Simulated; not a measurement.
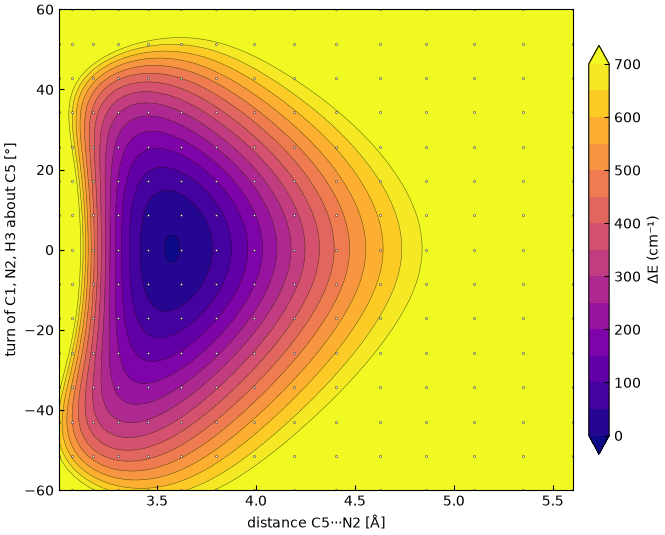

The pair CHN···CHF₃. The turn is about an axis along (0.21, 0.98, −0.06) in the frame of the relaxed pair, normal to the line between the partners. First axis: distance C5···N2. Second axis: turn of C1, N2, H3 about C5. The grid has 15 × 15 points. Points are written as (first, second). All energies are given in cm⁻¹ relative to the lowest grid point. Computed with an electronic-structure code, RHF/def2-SVPD.

The picture shows filled contours, dots at the grid points, one colour for all values above the top of the scale. Between grid points the surface is interpolated.

Q: Where is the minimum, and how stiff is the well along each coordinate?

A: The interpolated minimum is at distance C5···N2 ≈ 3.575 Å, turn of C1, N2, H3 about C5 ≈ 0.3°. The curvatures there are about 0.4 eV/Å² and 0.17 eV/rad², with a cross term of about 0 eV/(Å·rad). Round the minimum the two coordinates are nearly uncoupled. (1 eV is 8066 cm⁻¹.)

Timing: the run behind this (8 atoms in its input) needed 27 min on one thread of Arm Neoverse N1. The command was `dft run input.yaml --threads 1 --pin off --max-ram 2560MiB --backend cpu --events-out ev --progress --plain --runs-dir out`. The host was shared, and the program was a development build.
